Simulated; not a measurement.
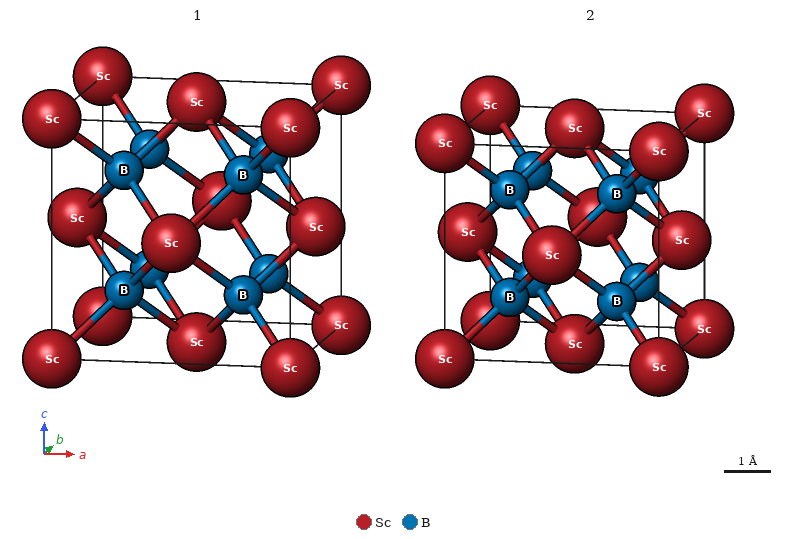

Two geometries of crystalline ScB₂ (built on the fluorite_225 type) (coarse preliminary run), drawn at one scale. One is the start of a relaxation, the other its converged end. A ball-and-stick model of the conventional cell (4 times the calculation's cell), seen slightly off an axis. Lengths and directions refer to the drawn axes.

These are results of DFT PBE, scalar-relativistic, plane waves, PAW, not measurements. (plane-wave cutoff 420 eV; k-point mesh 6 × 6 × 6; occupations gaussian; smearing width 0.1 eV; no spin polarisation; cell and atoms relaxed; force threshold 0.04 eV/Å; at most 70 steps)

Which one is relaxed?

Structure 1 is the relaxed one. Case: fluorite type (Fm-3m, No. 225). No atom moves by more than 0.005 Å relative to the cell. The volume changes by +38.4 %, with a = b = c 4.847 → 5.401 Å (+11.4 %). Near-neighbour distances that change, for instance: B–Sc 2.099 → 2.339 Å. The space group stays Fm-3m (No. 225). Over 5 accepted moves (7 points after the start) the energy falls by 1.570 eV per cell of the calculation. All forces vanish by symmetry, so only the cell relaxes. The pressure goes from 59.18 to 0.03 GPa. The SCF was repeated twice at an unchanged geometry on a basis and grid sized afresh for the cell, which shifted the energy by 23.7 meV per cell of the calculation at most.

Timing: the PBE cell relaxation behind this (3 atoms in its input) took 5.4 s of wall time on one thread of Arm Neoverse V1, with a peak memory of 0.29 GiB. Launch command: `dft run input.yaml --threads 1 --pin off --max-ram 2560MiB --backend cpu --events-out ev --progress --plain --runs-dir out`. The host was shared, so the time is rough. The program was a development build.
